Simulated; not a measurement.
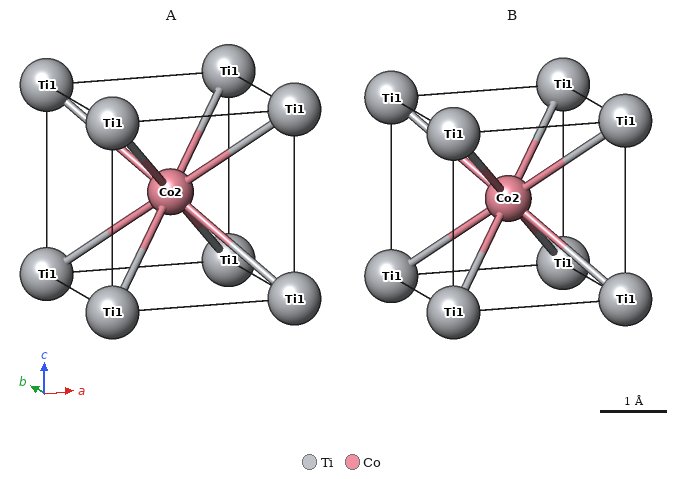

Two geometries of crystalline TiCo (a generated structure, set up in Pm-3m) (coarse preliminary run), drawn at one scale. One is the start of a relaxation, the other its converged end. The picture is a ball-and-stick view of the cell of the calculation, seen slightly off an axis.

All numbers below come from an electronic-structure code, DFT PBE, scalar-relativistic, plane waves, PAW. (plane-wave cutoff 420 eV; k-point mesh 6 × 6 × 6; occupations gaussian; smearing width 0.1 eV; collinear spin; cell and atoms relaxed; force threshold 0.04 eV/Å; at most 70 steps)

> Which one is relaxed?

Structure A is the relaxed one. No atom moves by more than 0.005 Å relative to the cell. The drawn cell changes as follows: a = b = c 2.809 → 2.974 Å (+5.9 %); the volume changes by +18.7 %. Among the contacts that change: Ti1–Ti1 2.809 → 2.974 Å, Ti1–Co2 2.433 → 2.576 Å. The space group stays Pm-3m (No. 221). The energy falls by 244 meV per atom in 4 accepted moves (6 points after the start). All forces vanish by symmetry, so only the cell relaxes. The pressure goes from 43.72 to 0.14 GPa. At 2 points the geometry stayed and the basis and grid were re-selected for the new cell (energy shift of 5.7 meV per atom at most each time). The program noted that the starting moments weren't kept.

Limits of the set-up: the k-point mesh may be coarse for a cell with partly filled bands.

Time and hardware: the PBE cell relaxation behind this (2 atoms in its input) needed 22 s of wall time on one thread of Intel Xeon at 2.7 GHz, with a peak memory of 0.33 GiB. Command: `dft run input.yaml --threads 1 --pin off --max-ram 2560MiB --backend cpu --events-out ev --progress --plain --runs-dir out`. The host was shared with other jobs. The program was a development build.
